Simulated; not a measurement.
# Energy of Ge along an even scaling of the cell

System: Ge (P-3m1, 2 atoms in the cell).
Method: Kohn-Sham DFT of a periodic cell, PBE, built-in PAW, no spin polarisation.

The 5 runs differ only in the geometry, by an even scaling of the cell at fixed fractional positions. The structure was built on a prototype by a generator; it need not be a known phase.

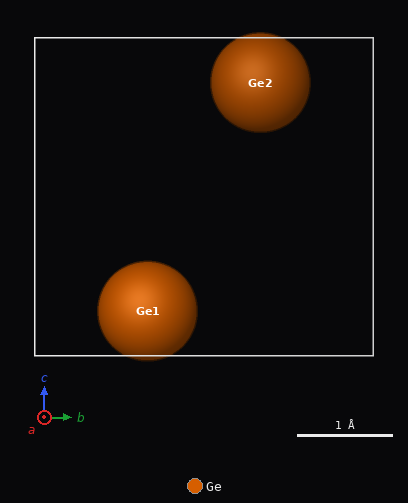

Figure 1. The structure of run 3 (ball-and-stick view of the cell of the calculation, along the a axis; atoms are numbered from 1 in the order of the input).

### Input of run 3
```yaml
crystal:
  lattice:
    - [4.1174995974, 0.0, 0.0]
    - [-2.0587447656, 3.5658602863, 0.0]
    - [0.0, 0.0, 3.3486109732]
  atoms:
    - { symbol: Ge, position: [0.66667, 0.33333, 0.14086] }
    - { symbol: Ge, position: [0.33333, 0.66667, 0.85914] }
hamiltonian:
  xc: pbe
  pseudopotentials: { kind: paw }
kpoints:
  mp_grid: { grid: [8, 8, 8] }
scf:
  occupations: { method: fermi_dirac, width: 0.05 }
output:
  forces: true
  stress: true
  eigenvalues: true
```

Command:
```bash
dft run input.yaml --threads 2 --pin off --max-ram 5632MiB --backend cpu --events-out ev --progress --plain --runs-dir out
```

Run 4 differs from it as follows:
```diff
-    - [4.1174995974, 0.0, 0.0]
-    - [-2.0587447656, 3.5658602863, 0.0]
-    - [0.0, 0.0, 3.3486109732]
+    - [4.144237357, 0.0, 0.0]
+    - [-2.0721136127, 3.5890158721, 0.0]
+    - [0.0, 0.0, 3.3703558096]
```

### Results, with one run withheld

| run | volume per atom (Å³) | free energy per atom, from the lowest run given (meV) | pressure (GPa) |
| --- | --- | --- | --- |
| 1 | 22.655 | 3.08 | 1.71 |
| 2 | 23.619 | 0.00 | −0.60 |
| 3 | 24.583 | 9.41 | −2.45 |
| 4 | 25.065 | ? | ? |
| 5 | 25.547 | 28.70 | −3.90 |

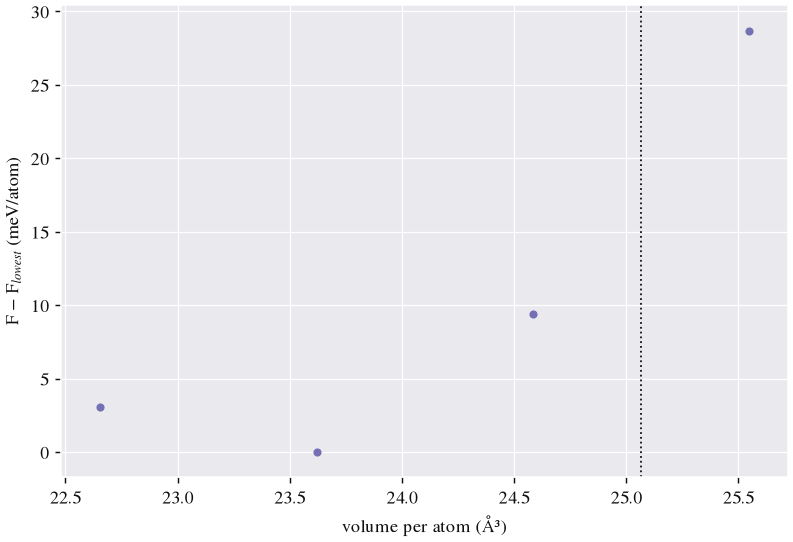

Figure 2. Free energy per atom of the runs given; the dotted line marks run 4.

What should run 4 give?

A quadratic polynomial in V^(−2/3) (the Birch–Murnaghan form), fitted to the 4 runs given, misses them by at most 0.05 meV per atom. With x = V^(−2/3) − 0.11998 Å⁻², it reads F = 2.9472 − 2796.6 x + 5.7349e+05 x² (meV per atom). At run 4 it gives 17.91 meV per atom, and the run itself gives 17.97. The slope of the fit gives a pressure −dF/dV of −3.23 GPa there, and the run prints −3.22 GPa. The fit has its minimum at 23.347 Å³ per atom, where V d²F/dV² gives 52.4 GPa. Cell shape and fractional positions are held, so this is the stiffness under even scaling; the relaxed bulk modulus wasn't computed.

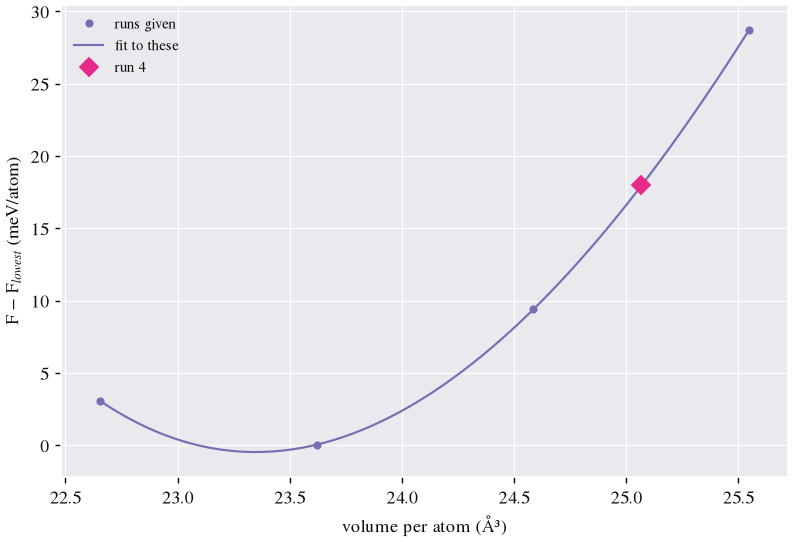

Figure 3. The fit and the withheld run.

### Output, shortened to warnings, some set-up lines, iterations and results (run 4)
```
Warning: the atoms were moved onto the symmetric positions of the space group found under crystal.symmetry.tolerance 1.0e-5 (fractional; no operation is sought that the atoms, as they stand in a round, miss by more than twice it, and no atom is moved by as much as it), and the run uses the moved positions. Before a round's move an operation carried an atom to 4.14e-5 Å from where it should land, …
Basis set: ecut = 420 eV, 971 PW (Γ), exchange–correlation on 60×60×48 points (8 copies of the dense FFT grid, shifted against one another)
Symmetry: 12 space group operations
k-points: 65 of 512
Initial density: superposition of atomic densities (neutral atoms: chi_scale 0, normalization atom), corrected by the library's trained network
[...]
SCF iter   1: F=—  HF=-8589.328200 eV  |F-HF|=—  |Δ(HF+E_count)|=         —  Δρ=1.53e-3  dr2=1.58e-3  ethr=1.77e-3  ⟨swp⟩=5.9  Hψ=5420  notcnv=0
SCF iter   2: F=—  HF=-8589.327692 eV  |F-HF|=—  |Δ(HF+E_count)|=   5.08e-4  Δρ=7.88e-4  dr2=3.24e-4  ethr=5.64e-6  ⟨swp⟩=2.0  Hψ=2738  notcnv=0
SCF iter   3: F=—  HF=-8589.327629 eV  |F-HF|=—  |Δ(HF+E_count)|=   6.21e-5  Δρ=1.58e-4  dr2=1.73e-5  ethr=1.16e-6  ⟨swp⟩=2.0  Hψ=2079  notcnv=0
SCF iter   4: F=—  HF=-8589.327620 eV  |F-HF|=—  |Δ(HF+E_count)|=   9.20e-6  Δρ=6.33e-5  dr2=1.31e-6  ethr=6.17e-8  ⟨swp⟩=2.0  Hψ=2081  notcnv=0
SCF iter   5: F=—  HF=-8589.327620 eV  |F-HF|=—  |Δ(HF+E_count)|=   5.44e-7  Δρ=1.66e-5  dr2=1.04e-7  ethr=4.68e-9  ⟨swp⟩=2.0  Hψ=2081  notcnv=0
SCF iter   6: F=-8589.327620 eV  HF=-8589.327620 eV  |F-HF|=3.92e-9  |Δ(HF+E_count)|=   6.65e-8  Δρ=3.24e-6  dr2=4.34e-9  ethr=3.57e-10  ⟨swp⟩=4.7  Hψ=4141  notcnv=0
SCF 1 converged in 6 iterations: F = -8589.327620 eV  dr2 = 4.34e-9
SCF converged after 6 iterations
Free energy (F): -8589.327620 eV
Harris-Foulkes:  -8589.327620 eV  (|F-HF|=3.92e-9)
Internal energy: -8589.318698 eV  (E = F + TS)
E sigma→0 (E₀):  -8589.323159 eV
Entropy (-TS):   -0.008921 eV (-4.461 meV/atom)
Fermi energy:    7.113945 eV
--- Per-component energies (eV) ---
  E_band       = -329.216479
  E_kinetic    = 218.487781
  E_local      = -4972.928913  (includes V_loc(G=0)·N_el)
  E_nonlocal   = 831.970481
  E_hartree    = 2168.303914
  E_xc         = -149.465456
  E_vxc        = -126.754721  (∫ρ·V_xc dr)
  E_paw        = -4034.683678  (= ΣΔE_a)
  E_vpaw       = -616.598004  (= ΣTr[D̂ρ^β])
  E_aug_tail   = 0.000540  (compensation charges beyond the density's cutoff)
  E_ewald      = -2651.003368
  E_smearing   = -0.008921  (= −TS)
  E_closure    = -0.000000  (closes the sum)
  Σ components = -8589.327620   (vs F -8589.327620, Δ=0.00e0)
--- Forces (eV/Å), atoms counted from 1 ---
  atom   1  Ge    -0.00000000     0.00000000    -0.12102085
  atom   2  Ge     0.00000000    -0.00000000     0.12102085
  max |Σ_I F_I| component: 1.39e-17 eV/Å
--- Stress (GPa, compression-positive) ---
       -2.193299      -0.000000      -0.000000
       -0.000000      -2.193299      -0.000000
       -0.000000       0.000000      -5.276392
  P = ⅓ Tr σ = -3.2210 GPa (-32.210 kbar)
```

Warnings of the run: the structure was made exactly symmetric.
